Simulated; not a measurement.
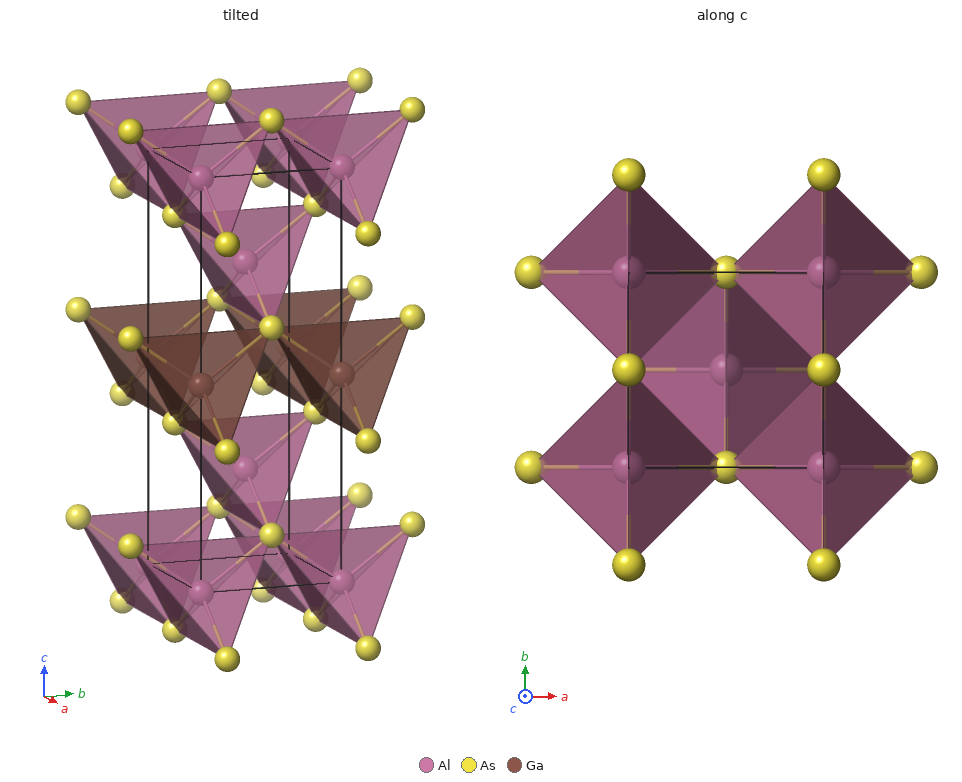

View slightly off an axis and along the c axis, drawn as a polyhedral model. Lines trace the edges of the conventional unit cell. Some neighbours outside the box are added.

Al₃GaAs₄, space group P-4m2 (No. 115), a = 4.016 Å, b = 4.016 Å, c = 11.333 Å, α = 90.00°, β = 90.00°, γ = 90.00°. Provenance: a structure type filled with these elements by a generator (whether the compound takes this form wasn't checked). Earlier steps of the study, as a rule a relaxation of our own, may have changed the cell and positions, so they can lie some per cent off the listed ones. It was the input of a calculation with the program.

This one geometry was computed with an electronic-structure code (DFT, plane waves, PAW) at five levels of theory: PBE with spin-orbit coupling, PBE0, HSE06, r2SCAN and PBE. It was relaxed beforehand with r2SCAN.

Question: Which level gives the highest pressure at this volume, and what does that say about its equilibrium volume?

Answer: Highest: PBE with spin-orbit coupling (2.1 GPa) and PBE (2.1 GPa), which points to the largest equilibrium volume. Lowest, with the smallest volume: PBE0 (0.2 GPa), HSE06 (0.4 GPa) and r2SCAN (0.0 GPa). Levels within 0.5 GPa of each other can't be told apart.

Question: How does the band gap change with the level of theory?

Answer: PBE with spin-orbit coupling: a gap of 1.34 eV, indirect, though the smallest direct gap is only 10 meV larger; PBE: a gap of 1.44 eV, indirect, though the smallest direct gap is only 9 meV larger; r2SCAN: a gap of 1.80 eV, indirect, though the smallest direct gap is only 7 meV larger; HSE06: a gap of 2.07 eV, indirect; PBE0: a gap of 2.71 eV, indirect.

Question: Collect the results in a table.

Answer:
| level | cutoff (eV) | k-mesh of the run's cell | gap (eV) | pressure (GPa) |
| --- | --- | --- | --- | --- |
| PBE with spin-orbit coupling | 420 | 6×6×2 | 1.34 | 2.1 |
| PBE0 | 420 | 4×4×2 | 2.71 | 0.2 |
| HSE06 | 420 | 4×4×2 | 2.07 | 0.4 |
| r2SCAN | 500 | 6×6×2 | 1.80 | 0.0 |
| PBE | 420 | 6×6×2 | 1.44 | 2.1 |

Gaps are taken on the k-mesh, the band path or extra points of each run.

Timing: 5 timed runs behind this (inputs of 8 atoms) took 11 s to 2.2 min of wall time each (median 47 s), on 4 threads of Arm Neoverse V1. Of these: r2SCAN single point, 11 s; PBE band structure, 16 s; HSE06 single point, 2.2 min; PBE0 single point, 2.2 min. Launch command: `dft run input.yaml --threads 4 --pin off --max-ram 6451MiB --backend cpu --events-out ev --progress --plain --runs-dir out`. This isn't a like-for-like benchmark. The hosts were shared, so the times are rough. The program was a development build.
